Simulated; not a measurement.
System: MgCdTe₂ (ordered alloy on zincblende lattice), space group R3m (No. 160), 4 atoms in the primitive cell, relaxed with r2SCAN; a = 4.609 Å, c = 22.510 Å (hexagonal axes). Starting point: PBE, built-in PAW set, no spin polarisation, no spin-orbit coupling, 4×4×4 k mesh, 420 eV cutoff, fixed occupations. Many-body step: G0W0 with empty bands 412, screening cutoff 120 eV and frequency treatment contour deformation.

In PBE the smallest gap over these k points is 1.31 eV, with direct gaps of 1.31 eV at Γ, 2.39 eV at Z and 2.83 eV at F.

**What does G0W0 give?**

Over the k points that were corrected, the smallest gap goes from 1.31 eV in PBE (direct at Γ) to 2.16 eV in G0W0 (direct at Γ), a change of +0.85 eV (+65 %). Counted from the valence top, the lowest empty level moves by +0.85 eV at Γ, +0.88 eV at Z and +0.84 eV at F; over the 6 points that were corrected the shifts run from +0.84 to +0.89 eV: a spread of 0.05 eV on a mean of 0.86 eV, so one scissor shift describes this level well. Only two empty levels a point were corrected, so a higher one could drop under them. The quasiparticle weight (renormalisation factor) lies between 0.75 and 0.78 for the top filled and first empty levels.

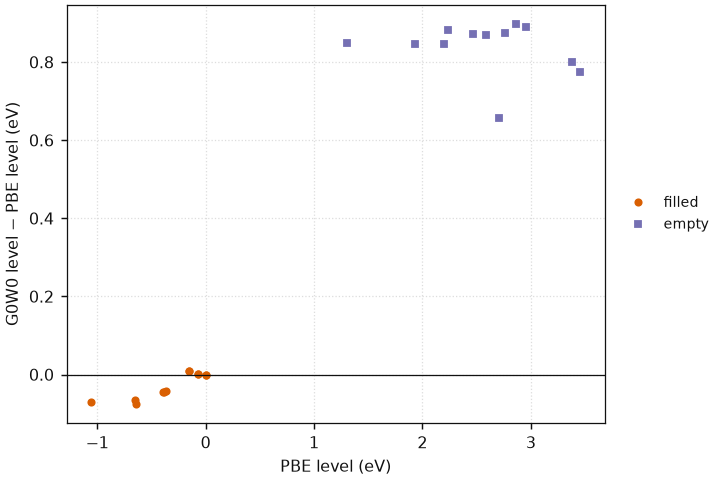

Change of each level from PBE to G0W0 against its PBE energy, both sets counted from their own valence top.

| k point | PBE direct gap (eV) | G0W0 direct gap (eV) |
| --- | --- | --- |
| Γ | 1.31 | 2.16 |
| Z | 2.39 | 3.26 |
| F | 2.83 | 3.76 |

The filled d shell of Cd makes GW gaps converge slowly, so they lie under their value at the basis limit. Spin-orbit coupling is left out, which matters for Te. The k mesh is thin for GW. The cell was built by a generator and needn't be a form met in nature. Bands, cutoffs and mesh are finite, so these values aren't at the basis limit.

Cost: the run behind this (4 atoms in its input) took 18 min (wall time) on 2 threads of Arm Neoverse V1, with a peak memory of 1.6 GiB. Command: `dft run input.yaml --threads 2 --pin off --max-ram 2211MiB --backend cpu --events-out ev --progress --plain --runs-dir out`. The host was shared with other jobs. The program was a development build.
